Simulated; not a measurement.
# LuAs: what the fields show

Input file:

```
crystal:
  lattice:
    - [0.0, 3.2815948607, 2.9013458734]
    - [3.2815948607, 0.0, 2.9013458734]
    - [3.2815948607, 3.2815948607, 0.0]
  atoms:
    - { symbol: Lu, position: [0.0, 0.0, 0.0] }
    - { symbol: As, position: [0.25, 0.25, 0.25] }
kpoints:
  mp_grid: { grid: [8, 8, 8] }
  band_path:
    path:
      - [0.0, 0.0, 0.0]
      - [-0.5, -0.5, 0.0]
      - [-0.375, -0.375, 0.25]
      - [-0.375, 0.0, 0.375]
      - [0.0, 0.0, 0.5]
      - [-0.5, -0.25, 0.25]
      - [0.0, 0.5, 0.5]
    npoints: 1
hamiltonian:
  xc: r2scan
scf:
  occupations: { method: fixed }
  n_extra_bands: 4
output:
  forces: true
  stress: true
  eigenvalues: true
  write_density: true
  write_potential: true
  elf: true
  volumetric_format: npy
```

Run with:

```sh
dft run input.yaml --threads 4 --pin off --max-ram 4608MiB --backend cpu --events-out ev --progress --plain --runs-dir out
```

Below, planes, directions and counts refer to the conventional cell (a = 4.64 Å, b = 4.64 Å, c = 5.80 Å, α = 90.00°, β = 90.00°, γ = 90.00°).

Space group I-4m2; started from the zincblende prototype, which need not be the ambient phase; changed on purpose from its base cell (epitaxial xy strain +4.0%).

Level of theory: DFT, r2SCAN, plane waves, PAW.

Core electrons are frozen (PAW), and the valence fields are smoothed inside the atomic spheres.

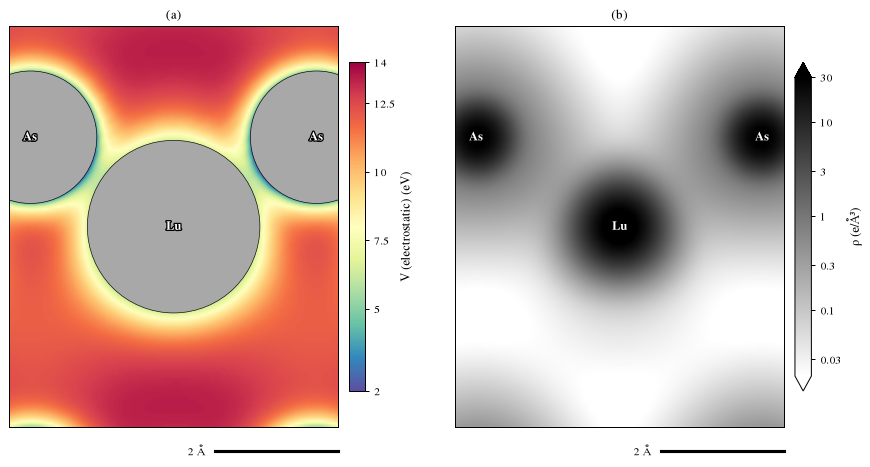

Figure 1. (a) electrostatic potential energy of an electron; (b) valence charge density (pseudo) on the (100) plane of the conventional cell. Grey discs cover the atomic cores in the potential map.

Q: Interpret the plot.

A: Atoms in the plane: Lu and As. Lu–As (2.74 Å): ρ at the midpoint is about 0.35 e/Å³. Between the atoms the lowest density in this plane is 0.01 e/Å³. Outside the cores the potential energy rises away from the atoms and is highest about 2.6 Å from the nearest atoms; its zero is arbitrary.

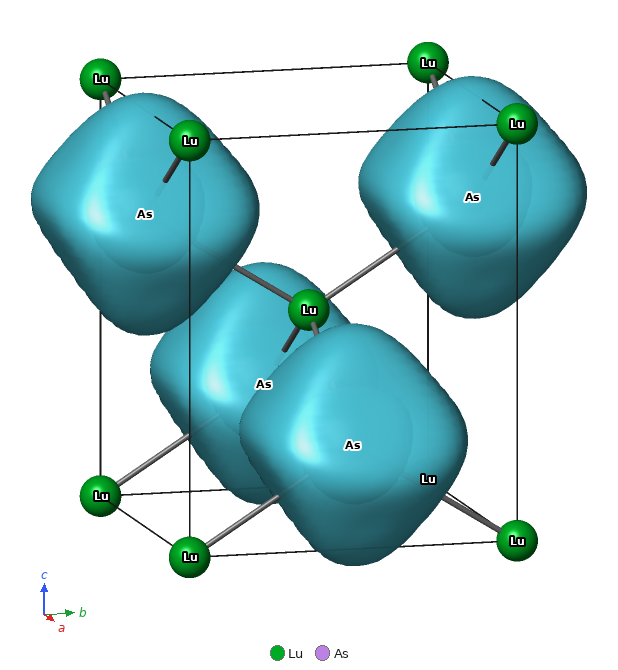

Figure 2. Isosurface of the electron localisation function at 0.65 (cyan), seen slightly off an axis. Core shells and regions of very low density are left out. Sticks mark near contacts.

Q: Where are the electrons localised?

A: The surface consists of two regions wrapped around As (the valence shell of each), counted in one cell of 4 atoms. Any copies at cell faces, edges or corners count once. Along the contacts the grid gives the following. Lu–As (2.74 Å): the ELF is about 0.45 at the midpoint.

Q: Metal or insulator at this level of theory?

A: It is gapped, with a Kohn–Sham gap of 1.7 eV on the k-point mesh, an upper bound to the gap of this method.

Timing: the r2SCAN single point behind this (2 atoms in its input) needed 9.5 s on 4 threads of Arm Neoverse V2, with a peak memory of 0.6 GiB. The host was shared, so the time is rough. The program was a development build.
